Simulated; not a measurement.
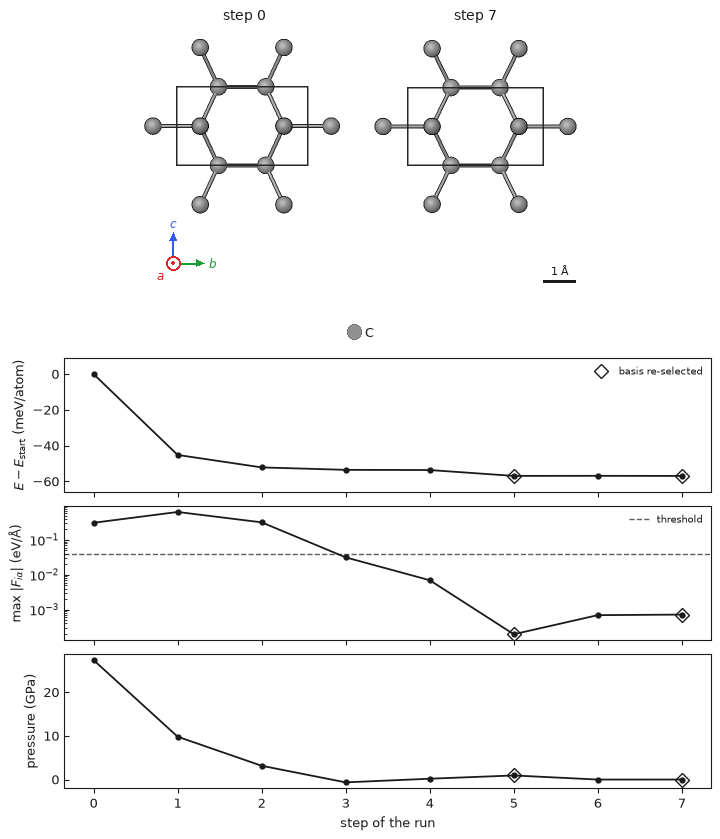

First and last geometry of a relaxation of solid C (a generated structure, set up in I4/mmm) (coarse preliminary run), with the history of the run. A ball-and-stick model of the conventional cell (2 times the calculation's cell), seen along the a axis. Lengths and directions refer to the drawn axes.

Computed with an electronic-structure code, DFT PBE, scalar-relativistic, plane waves, PAW. Settings: plane-wave cutoff 420 eV; k-point mesh 8 × 8 × 8; occupations gaussian; smearing width 0.1 eV; no spin polarisation; cell and atoms relaxed; force threshold 0.04 eV/Å; at most 70 steps.

Question: What do the curves and the structures tell?

Answer: It converged. No atom moves by more than 0.005 Å relative to the cell. The drawn cell changes as follows: a = b 4.224 → 4.379 Å (+3.7 %), c 2.535 → 2.510 Å (−1.0 %); the volume changes by +6.4 %. Among the contacts that change: C–C 1.525 → 1.578 Å, C–C 1.515 → 1.524 Å. Among the angles between lasting bonds that change: C–C–C 113.5° → 110.9°. The space group stays I4/mmm (No. 139). After 5 accepted moves (7 points after the start) the energy has fallen by 56.9 meV per atom. Largest force component: 0.31 eV/Å at the start, 0.00072 eV/Å at the end. Pressure: 27.38 GPa at the start and 0.00 GPa at the end. The SCF was repeated twice at an unchanged geometry on a basis and grid sized afresh for the cell, which shifted the energy by 3.3 meV per atom at most. The run took 7.7 s on 1 thread of Arm Neoverse V2, on a shared host, peak memory 0.28 GiB.
